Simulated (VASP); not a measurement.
**Two runs on TlS**

System: TlS (Fm-3m, 2 atoms in the cell).
Method of run A: Kohn-Sham DFT of a periodic cell, LDA, spin-orbit coupling, VASP PAW LDA potentials, recommended, no spin polarisation (VASP 6.6.1).

The structure was built on a prototype by a generator; it need not be a known phase. 

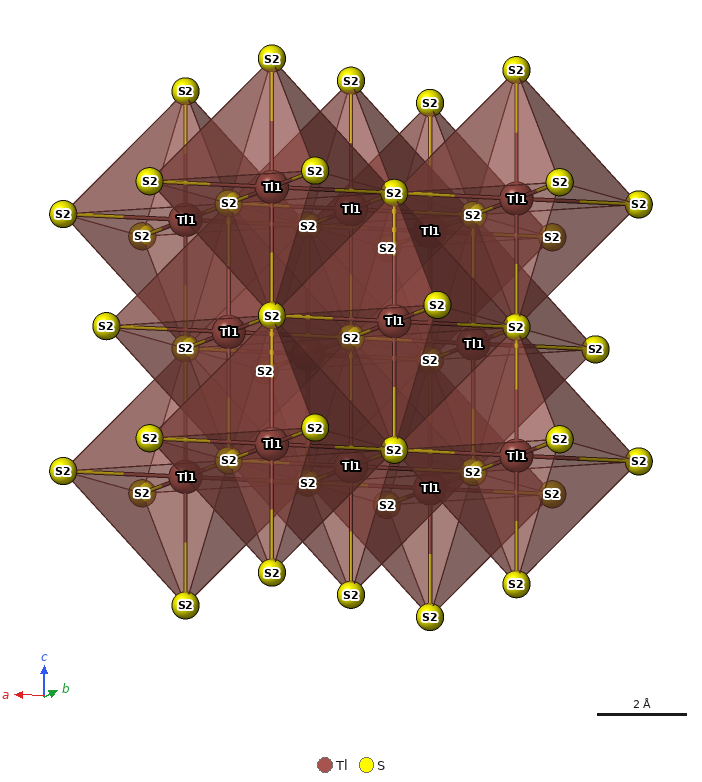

**Figure 1.** The starting structure (polyhedral view of the cell 4 times as large as that of the calculation, set on its symmetry axes, seen at an oblique angle; polyhedra are completed across the faces of the cell; atoms are numbered from 1 in the order of the input).

## INCAR, run A
```
PREC = Accurate ; ENCUT = 600
EDIFF = 1E-6 ; ISMEAR = -1
SIGMA = 0.05 ; LREAL = F
LASPH = T ; NELM = 60
ALGO = Normal ; ISIF = 3
LWAVE = F ; LCHARG = F
MAGMOM = 0 0 0 0 0 0 ; LORBIT = 11
LSORBIT = T ; GGA_COMPAT = F
GGA = CA ; IBRION = 2
NSW = 60 ; EDIFFG = -0.01
```

## KPOINTS, run A
```
regular mesh
0
Gamma
  6 6 6
```

## POSCAR, run A
```
TlS
1.0
    0.0000000000      2.9286600000      2.9286600000
    2.9286600000      0.0000000000      2.9286600000
    2.9286600000      2.9286600000      0.0000000000
Tl S
1 1
Direct
    0.0000000000      0.0000000000      0.0000000000
    0.5000000000      0.5000000000      0.5000000000
```

Launched with:
```bash
cat potpaw_LDA.64/Tl_d/POTCAR potpaw_LDA.64/S/POTCAR > POTCAR
mpirun -np 1 vasp_ncl > vasp.out
```

Hardware: 1 thread of Intel Xeon (Sapphire Rapids), 256 GiB of memory available, shared host.

## OSZICAR and lines of OUTCAR (run A)
```
N       E                     dE             d eps       ncg     rms          rms(c)
DAV:   1     0.107221627635E+03    0.10722E+03   -0.10280E+04   832   0.148E+03
DAV:   2    -0.381729945903E+01   -0.11104E+03   -0.10863E+03  1016   0.301E+02
DAV:   3    -0.842713547843E+01   -0.46098E+01   -0.45725E+01   942   0.527E+01
DAV:   4    -0.848022702800E+01   -0.53092E-01   -0.52873E-01   976   0.620E+00
DAV:   5    -0.848096293785E+01   -0.73591E-03   -0.73589E-03   946   0.744E-01    0.661E+00
DAV:   6    -0.821966306284E+01    0.26130E+00   -0.51666E-01   876   0.666E+00    0.473E+00
DAV:   7    -0.821525986521E+01    0.44032E-02   -0.12033E-01   890   0.252E+00    0.219E+00
[...]
   2 F= -.82939440E+01 E0= -.82874598E+01  d E =-.819467E-01  mag=     0.0000    -0.0000     0.0000
       N       E                     dE             d eps       ncg     rms          rms(c)
DAV:   1    -0.834898169966E+01   -0.55038E-01   -0.10187E+00   832   0.108E+01    0.147E+00
DAV:   2    -0.830461384874E+01    0.44368E-01   -0.87599E-02   832   0.332E+00    0.502E-01
DAV:   3    -0.829721467962E+01    0.73992E-02   -0.26838E-02   834   0.182E+00    0.430E-01
DAV:   4    -0.829710401830E+01    0.11066E-03   -0.94432E-04   864   0.282E-01    0.169E-01
DAV:   5    -0.829706799111E+01    0.36027E-04   -0.81915E-05   946   0.108E-01    0.571E-02
DAV:   6    -0.829706802826E+01   -0.37152E-07   -0.24804E-05   862   0.625E-02    0.125E-02
DAV:   7    -0.829706750856E+01    0.51970E-06   -0.39925E-06   750   0.195E-02
   3 F= -.82970675E+01 E0= -.82907385E+01  d E =-.850702E-01  mag=    -0.0000    -0.0000    -0.0000
[... from OUTCAR:]
  free energy    TOTEN  =        -8.29706751 eV
  energy without entropy =       -8.28440945  energy(sigma->0) =       -8.29073848
 E-fermi :   6.1583     XC(G=0): -10.5659     alpha+bet :-11.8994
  free  energy   TOTEN  =        -8.2970675086 eV
  energy  without entropy=       -8.2844094504  energy(sigma->0) =       -8.29073848
```

The input of run B differs as follows (lines with − go, lines with + come):
```diff
-MAGMOM = 0 0 0 0 0 0 ; LORBIT = 11
-LSORBIT = T ; GGA_COMPAT = F
-GGA = CA ; IBRION = 2
-NSW = 60 ; EDIFFG = -0.01
+IBRION = 2 ; NSW = 60
+EDIFFG = -0.01
```

What does this change do to the results?

Spin–orbit coupling is switched off. The total energies belong to different methods, so their difference says nothing on which is more stable or more accurate. The volume per atom goes from 22.72 to 22.87 Å³. The SCF takes 26 iterations over all geometry steps against 28. On the same kind of shared host run B took about 0.15 times as long.

## OSZICAR and lines of OUTCAR (run B)
```
N       E                     dE             d eps       ncg     rms          rms(c)
DAV:   1     0.910432037087E+02    0.91043E+02   -0.98576E+03   424   0.141E+03
DAV:   2    -0.508173162922E+01   -0.96125E+02   -0.93765E+02   501   0.271E+02
DAV:   3    -0.823362589134E+01   -0.31519E+01   -0.31384E+01   496   0.436E+01
DAV:   4    -0.825767382968E+01   -0.24048E-01   -0.24046E-01   466   0.449E+00
DAV:   5    -0.825804604934E+01   -0.37222E-03   -0.37221E-03   476   0.546E-01    0.614E+00
DAV:   6    -0.798455947787E+01    0.27349E+00   -0.63460E-01   454   0.643E+00    0.448E+00
DAV:   7    -0.797570025821E+01    0.88592E-02   -0.84751E-02   436   0.206E+00    0.211E+00
[...]
DAV:   8    -0.804395188579E+01   -0.42634E-07   -0.13094E-06   268   0.102E-02
   2 F= -.80439519E+01 E0= -.80377714E+01  d E =-.712245E-01
       N       E                     dE             d eps       ncg     rms          rms(c)
DAV:   1    -0.809317629591E+01   -0.49224E-01   -0.91739E-01   421   0.993E+00    0.135E+00
DAV:   2    -0.805342159120E+01    0.39755E-01   -0.76857E-02   416   0.299E+00    0.479E-01
DAV:   3    -0.804688342777E+01    0.65382E-02   -0.23012E-02   431   0.159E+00    0.393E-01
DAV:   4    -0.804675077965E+01    0.13265E-03   -0.62091E-04   451   0.237E-01    0.468E-02
DAV:   5    -0.804673210610E+01    0.18674E-04   -0.10702E-04   461   0.118E-01    0.116E-02
DAV:   6    -0.804673192762E+01    0.17848E-06   -0.31465E-06   395   0.175E-02
   3 F= -.80467319E+01 E0= -.80406484E+01  d E =-.740046E-01
[... from OUTCAR:]
  free energy    TOTEN  =        -8.04673193 eV
  energy without entropy =       -8.03456494  energy(sigma->0) =       -8.04064843
 E-fermi :   6.0919     XC(G=0): -10.5333     alpha+bet :-11.8212
  free  energy   TOTEN  =        -8.0467319276 eV
  energy  without entropy=       -8.0345649423  energy(sigma->0) =       -8.04064843
```

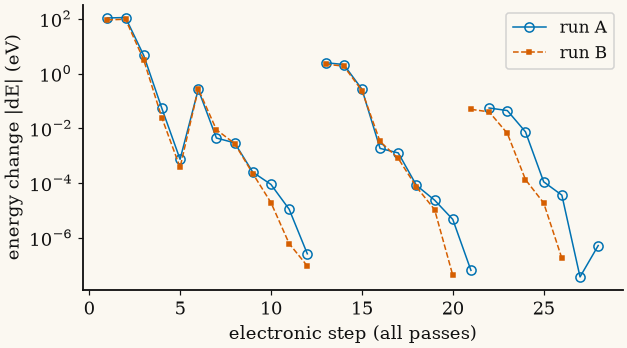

**Figure 2.** Convergence of the two runs: energy change |dE| against the electronic step. A break in a curve parts two SCF passes. Run A takes 28 steps in all, and run B takes 26.

## The two runs side by side

| quantity | run A | run B |
| --- | --- | --- |
| outcome | converged | converged |
| free energy per atom (eV) | −4.1485 | −4.0234 |
| energy per atom, smearing taken to zero (eV) | −4.1454 | −4.0203 |
| gap on the mesh (eV) | 0.00 | 0.00 |
| pressure (GPa) | 0.02 | 0.04 |
| volume per atom (Å³) | 22.72 | 22.87 |
| largest force (eV/Å) | 0.000 | 0.000 |
| SCF iterations | 28 | 26 |
| irreducible k-points | 16 | 16 |
| net moment of the cell (μB) | 0.00 | – |

For both runs: The cell holds an odd number of electrons but the run has no spin polarisation. The volume changed by more than 5 % on the plane waves of the start, so the result carries a basis error; a second relaxation from the end is advised. For run B: Spin–orbit coupling is left out, which matters for Tl.

Wall-clock times with 2 atoms in the input: LDA cell relaxation, 21 s; LDA cell relaxation with spin-orbit coupling, 2.3 min. They ran on one MPI rank of Intel Xeon Platinum 8488C (Sapphire Rapids). This isn't a like-for-like benchmark. The machines were shared, so the times are rough.
